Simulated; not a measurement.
Input of the run:

```
crystal:
  lattice:
    - [3.9184460833, 0.0, 0.0]
    - [0.0, 6.7834948045, 0.0]
    - [0.0, 0.0, 6.4564736989]
  atoms:
    - { symbol: P, position: [0.0, 0.9202297987, -0.0014670432] }
    - { symbol: As, position: [0.5, 0.4138774479, 0.0025080727] }
    - { symbol: P, position: [0.5, 0.0797702013, 0.4985329568] }
    - { symbol: As, position: [0.0, 0.5861225521, 0.5025080727] }
    - { symbol: Ga, position: [0.0, 0.9234649534, 0.3679605981] }
    - { symbol: Ga, position: [0.5, 0.4089926258, 0.3809983724] }
    - { symbol: Ga, position: [0.5, 0.0765350466, 0.8679605981] }
    - { symbol: Ga, position: [0.0, 0.5910073742, 0.8809983724] }
kpoints:
  mp_grid: { grid: [6, 4, 4] }
  band_path:
    path:
      - [[0.0, 0.0, 0.0], [0.5, 0.0, 0.0], [0.5, 0.5, 0.0], [0.0, 0.5, 0.0], [0.0, 0.0, 0.0], [0.0, 0.0, 0.5], [0.5, 0.0, 0.5], [0.5, 0.5, 0.5], [0.0, 0.5, 0.5], [0.0, 0.0, 0.5]]
      - [[0.5, 0.0, 0.0], [0.5, 0.0, 0.5]]
      - [[0.0, 0.5, 0.0], [0.0, 0.5, 0.5]]
      - [[0.5, 0.5, 0.0], [0.5, 0.5, 0.5]]
    npoints: 10
hamiltonian:
  xc: pbe
scf:
  occupations: { method: fermi_dirac, width: 0.02 }
  n_extra_bands: 6
output:
  forces: true
  stress: true
  eigenvalues: true
```

Command:
```bash
dft run input.yaml --threads 4 --pin off --max-ram 6451MiB --backend cpu --events-out ev --progress --plain --runs-dir out
```

Predict the main features of the band structure. The path is Γ–X–S–Y–Γ–Z–U–R–T–Z|X–U|Y–T|S–R.

A semiconductor. The gap along this path is 0.92 eV and direct: both edges lie at Γ. The top valence level at Γ is a single band, not degenerate (spin aside). The next level lies only 0.11 eV lower.

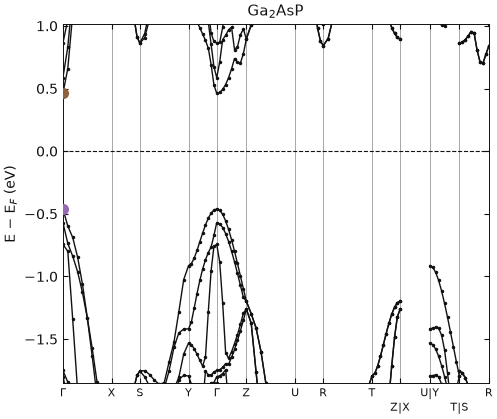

Band structure. Energies are counted from the Fermi level.

The PBE band structure behind this (8 atoms in its input) took 27 s (wall time) on 4 threads of Arm Neoverse V2, with a peak memory of 0.88 GiB. The host was shared with other jobs. The program was a development build.
